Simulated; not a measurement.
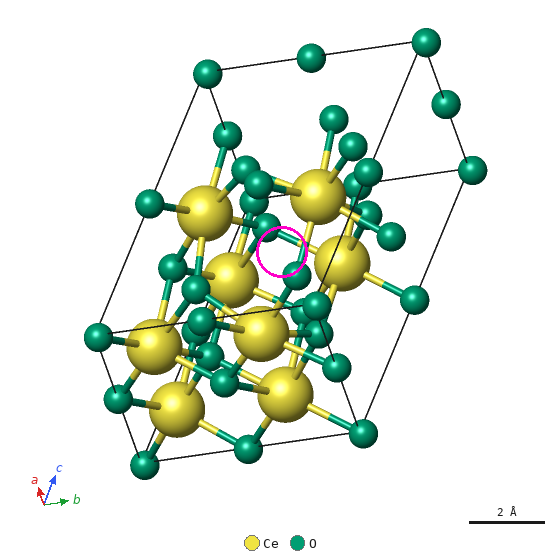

The crystal in a ball-and-stick representation, seen from a general direction. Atoms at the boundary of the supercell (the box) are drawn once for each face, edge or corner they touch. The host is CeO$_{2}$, in a cell of 24 sites, and the cell carries a charge of +1. A ring marks the defect's site.

Q: What defect is present?

A: An oxygen vacancy. Around the empty site lie six O and four Ce at about 2.5 Å.

The atoms were relaxed in the host's cell with DFT PBE+U, scalar-relativistic, plane waves, PAW.

The PBE+U relaxation behind this (23 atoms in its input) took 17 min of wall time on 8 threads of Intel Xeon Platinum 8259CL (Skylake/Cascade Lake), with a peak memory of 3.8 GiB. The machine was shared, and the program was a development build.
